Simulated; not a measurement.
## Electronic structure of Co₈Sb₇S₈ in real space

```xyz
46
Lattice="0.0000 9.7920 -0.0069 14.1953 0.0000 0.0000 0.0000 -4.8918 -5.8265" Properties=species:S:1:pos:R:3 pbc="T T T"
Co    8.8705    0.3164   -5.8061
Co    1.7729   -4.5796   -5.8026
Co    8.9009   -4.7058   -5.7946
Co    1.8033    0.1902   -5.7980
Co   12.3921    0.1902   -5.7980
Co    5.2945   -4.7058   -5.7945
Co   12.4225   -4.5796   -5.8026
Co    5.3248    0.3164   -5.8061
Co    7.0977    7.1546   -2.9210
Co    0.0000    2.2587   -2.9175
Co    7.0977    2.1320   -3.0093
Co    0.0000    7.0280   -3.0128
Co   10.6343    7.1511   -2.9203
Co    3.5366    2.2551   -2.9168
Co   10.6587    2.2551   -2.9168
Co    3.5610    7.1511   -2.9203
Sb   12.4669   -1.0524   -3.6318
Sb    5.3693    3.8436   -3.6353
Sb   12.4347    3.8424   -3.7195
Sb    5.3370   -1.0536   -3.7160
Sb    8.8261    3.8436   -3.6353
Sb    1.7284   -1.0524   -3.6318
Sb    8.8583   -1.0537   -3.7160
Sb    1.7607    3.8423   -3.7195
Sb    7.0977    8.4157   -0.7575
Sb    0.0000    3.5197   -0.7540
Sb   10.7280    8.3858   -0.7470
Sb    3.6303    3.4898   -0.7435
Sb   10.5650    3.4897   -0.7436
Sb    3.4673    8.3857   -0.7471
S     8.8443    5.9114   -2.0883
S     1.7466    1.0154   -2.0848
S     8.8721    1.0114   -2.0939
S     1.7744    5.9074   -2.0974
S    12.4209    5.9074   -2.0974
S     5.3233    1.0114   -2.0939
S    12.4487    1.0155   -2.0848
S     5.3511    5.9115   -2.0883
S     7.0977   -3.4899   -5.0065
S     0.0000    1.4061   -5.0100
S     7.0977    1.3981   -5.0620
S     0.0000   -3.4979   -5.0585
S    10.6442   -3.4615   -4.9999
S     3.5466    1.4345   -5.0034
S    10.6489    1.4345   -5.0034
S     3.5513   -3.4615   -4.9999
```

Space group Cm; a generated structure, not necessarily the stable one; computed without spin polarisation.

Computed with DFT PBE, scalar-relativistic, plane waves, PAW.

The density is the valence pseudo-density of a PAW calculation; it isn't the true density close to the nuclei.

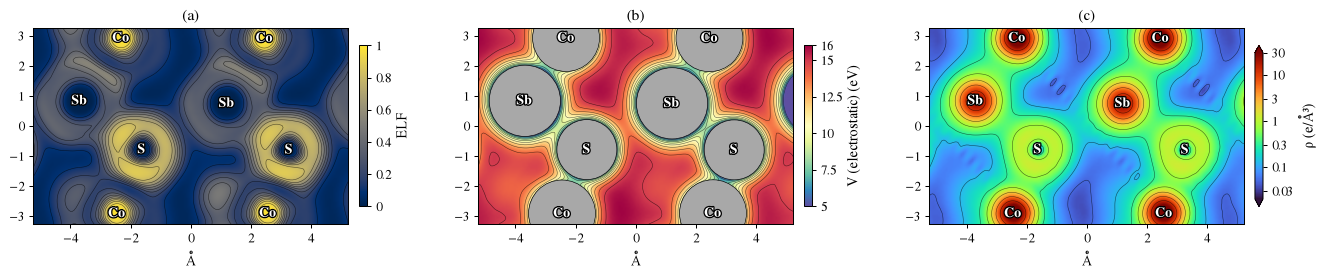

Figure 1. (a) electron localisation function; (b) electrostatic potential (local pseudopotential plus Hartree) felt by an electron; (c) valence pseudo-density on the (010) plane of the conventional cell. Grey discs cover the atomic cores in the potential map.

### Describe what can be read from this map.

- The plane passes through Co, Sb and S nuclei.
- Co–Sb (2.50 Å): the density is about 0.49 e/Å³ at the midpoint; the ELF reaches about 0.55 near the midpoint.
- Sb–S (2.58 Å): the density is about 0.47 e/Å³ at the midpoint; the ELF peaks at about 0.85 in the valence shell of S, 0.8 Å from its nucleus, and is about 0.60 at the midpoint.
- Co–S (2.22 Å): ρ is about 0.64 e/Å³ halfway; the ELF peaks at about 0.90 in the valence shell of S, 0.8 Å from its nucleus, and is about 0.50 at the midpoint.
- Co–S (2.28 Å): the density is about 0.57 e/Å³ at the midpoint; the ELF peaks at about 0.90 in the valence shell of S, 0.8 Å from its nucleus, and is about 0.50 at the midpoint.
- Between the atoms the lowest density in this plane is 0.03 e/Å³.
- The features right at Co lie inside the PAW spheres, where the map follows smoothed inner orbitals and isn't to be read closely.
- Outside the cores the potential energy rises away from the atoms and is highest about 2.0 Å from the nearest atoms; its zero is arbitrary.

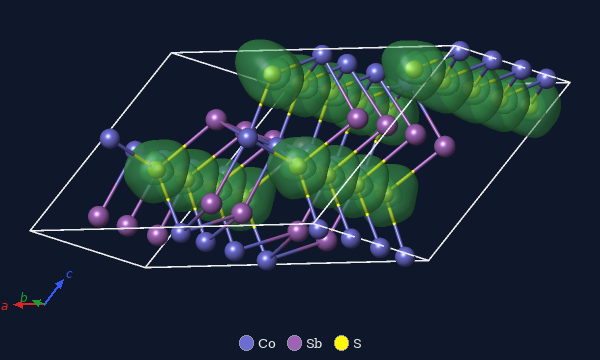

Figure 2. Isosurface of the electron localisation function at 0.7 (green), seen at an oblique angle. Core shells and regions of very low density are left out. Sticks mark near contacts.

### Identify the bonds, lone pairs and shells in this picture.

The surface consists of 16 regions wrapped around S (the valence shell of each), counted in one cell of 46 atoms. Any copies at cell faces, edges or corners count once. Along the contacts the grid gives the following. Co–S (2.18 Å): the ELF peaks at about 0.85 in the valence shell of S, 0.8 Å from its nucleus, and is about 0.50 at the midpoint.

### Metal or insulator at this level of theory?

It has no gap at the Fermi level in this calculation; for some compounds with open d or f shells that is a failure of the functional, or of the magnetic order tried, and not a property.

Cost: the PBE single point behind this (23 atoms in its input) took 4.4 min (wall time) on 4 threads of Arm Neoverse V1, with a peak memory of 3.4 GiB. The command was `dft run input.yaml --threads 4 --pin off --max-ram 9216MiB --backend cpu --events-out ev --progress --plain --runs-dir out`. The host was shared with other jobs. The program was a development build.
